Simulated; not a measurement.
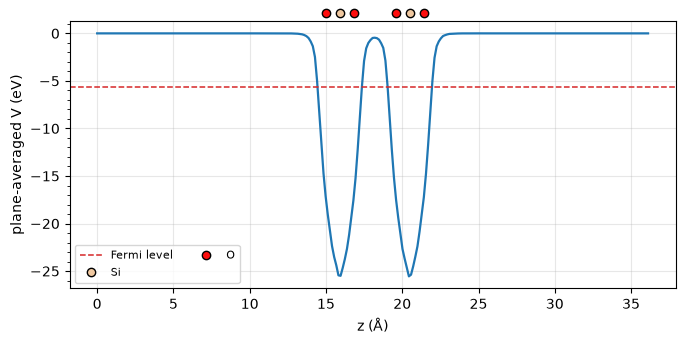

Figure 1: SiO$_{2}$. Plane average of the electrostatic potential (local pseudopotential plus Hartree) felt by an electron across the slab. Circles mark the heights of the atoms.

A structure generated by program, which may or may not match a known phase.

The calculation used an electronic-structure code, DFT PBE+D3(BJ), scalar-relativistic, plane waves, PAW.

In a PAW calculation such maps are meaningful between the atoms, not at the nuclei.

**How far above the Fermi level of the calculation is the vacuum level?**

5.6 eV. The slab has a gap, so where the Fermi level lies in it, or at its edge, is a convention, and this isn't a work function in the metallic sense.

**How thick is the slab, and how wide the vacuum?**

The outermost nuclei are 6.4 Å apart, in 6 atomic planes; the rest of the cell's height, 29.8 Å, is vacuum.

The PBE+D3(BJ) single point behind this (6 atoms in its input) needed 80 s (wall time) on one thread of Intel Xeon 6975P-C (Granite Rapids), with a peak memory of 0.84 GiB. The host was shared with other jobs. The program was a development build.
